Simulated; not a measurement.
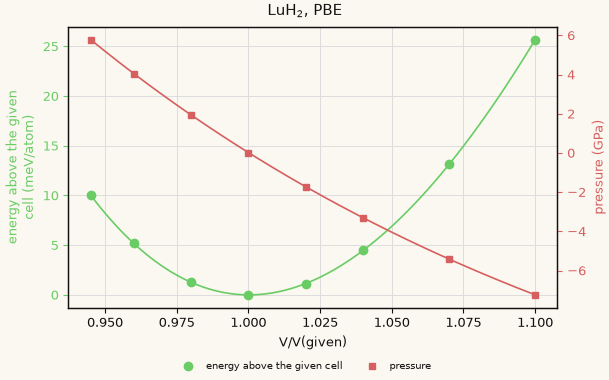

Plotted: energy above the given cell and pressure against V/V(given) for LuH₂, space group Fm-3m (No. 225) (cell built by us, not taken from a database).

Structure:
```yaml
crystal:
  lattice:
    - [-1.77463, 1.77463, 2.50971]
    - [1.77463, -1.77463, 2.50971]
    - [1.77463, 1.77463, -2.50971]
  atoms:
    - { symbol: Lu, position: [0.00000, 0.00000, 0.00000] }
    - { symbol: H, position: [0.75000, 0.25000, 0.50000] }
    - { symbol: H, position: [0.25000, 0.75000, 0.50000] }
```

Computed with an electronic-structure code: plane-wave density functional theory, PAW datasets, Gaussian smearing 0.05 eV: equation of state, the given cell scaled in volume with shape and atoms relaxed at each volume (as far as symmetry leaves them free); third-order Birch-Murnaghan fit. Level: PBE, no spin polarisation.

| setting | value |
| --- | --- |
| PAW set | soft_2 |
| wave cutoff | 420 eV |
| k mesh | 14×14×14 |
| symmetry use | detected |

V(given) is 10.54 Å³/atom.

> How stiff is the solid, and where is its volume at rest?

A third-order Birch–Murnaghan fit gives V0 = 10.54 Å³/atom, B0 = 91.4 GPa and B′ = 3.8.

> How does the pressure vary with V/V(given)?

It falls from 5.8 GPa at V/V(given) 0.945 to −7.2 GPa at 1.100, and changes sign near 1.000.

> Is there a gap?

No, the levels on the k mesh show a metal at every point.

Timing: 8 of the runs behind this (PBE single point; inputs of 3 atoms) took 1.9 to 15 s of wall time each (median 2.1 s), on 2 threads of Arm Neoverse V1. Launch command: `dft run input.yaml --threads 2 --pin off --max-ram 2662MiB --backend cpu --events-out ev --progress --plain --runs-dir out`. The hosts were shared, so the times are rough. The program was a development build.
